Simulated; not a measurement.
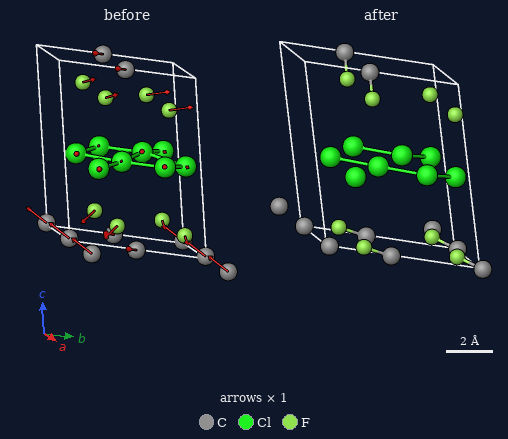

The structure of crystalline CCl₂F₂ (built on the BaCu2S2-139 type type) before (left) and after (right) a relaxation, at one scale. The red arrows give the displacements (the part carried along by the change of the cell is left out), at their true length.

Style: ball-and-stick. Shown: the cell of the calculation, reduced to other axes, repeated 2 × 1 × 1 with one cell outlined, slightly off an axis. Lengths and directions refer to the drawn axes.

Case: shaken.

Computed with DFT, PBEsol, plane waves, PAW. Settings: plane-wave cutoff 420 eV; k-point mesh 8 × 8 × 8; occupations fermi dirac; smearing width 0.05 eV; no spin polarisation; cell and atoms relaxed; force threshold 0.01 eV/Å; at most 120 steps.

Question: Summarise the run.

Answer: The run was cut off at its time limit before the relaxation converged, so the last structure is only a point on the way. The largest move relative to the cell is that of a C atom, 1.27 Å roughly along [−3 −2 1]. Largest moves by element: C 1.27 Å, F 1.23 Å, Cl 0.37 Å. The drawn cell changes as follows: a 3.268 → 3.636 Å (+11.3 %), b 6.446 → 7.255 Å (+12.6 %), c 7.942 → 8.119 Å (+2.2 %), α 100.9° → 104.1°, β 101.4° → 106.5°, γ 90.9° → 90.2°; the volume changes by +23.5 %. Some distances before and after: C–F 2.580 → 1.310 Å, C–F 2.481 → 1.303 Å, C–F 2.455 → 1.303 Å, C–F 2.372 → 1.312 Å. New near contacts form: C–F (2.37 → 1.31 Å), C–F (2.46 → 1.30 Å), C–F (2.48 → 1.30 Å), C–F (2.58 → 1.31 Å). Bond angles that change, for instance: Cl–Cl–Cl 92.9° → 107.2°, Cl–Cl–Cl 93.6° → 107.4°, Cl–Cl–Cl 173.4° → 178.3°. The space group stays P1 (No. 1). After 11 geometry steps the energy has fallen by 16.481 eV per cell of the calculation. Largest force component: 2.5 eV/Å at the start, 0.36 eV/Å at the end. Pressure: 1.40 GPa at the start and 0.16 GPa at the end. The run took 25 min on 2 threads of Arm Neoverse V1 (shared host), peak memory 1.3 GiB.

Limits of the set-up: without a dispersion correction the spacing of layers or molecules that only dispersion holds together is unreliable.
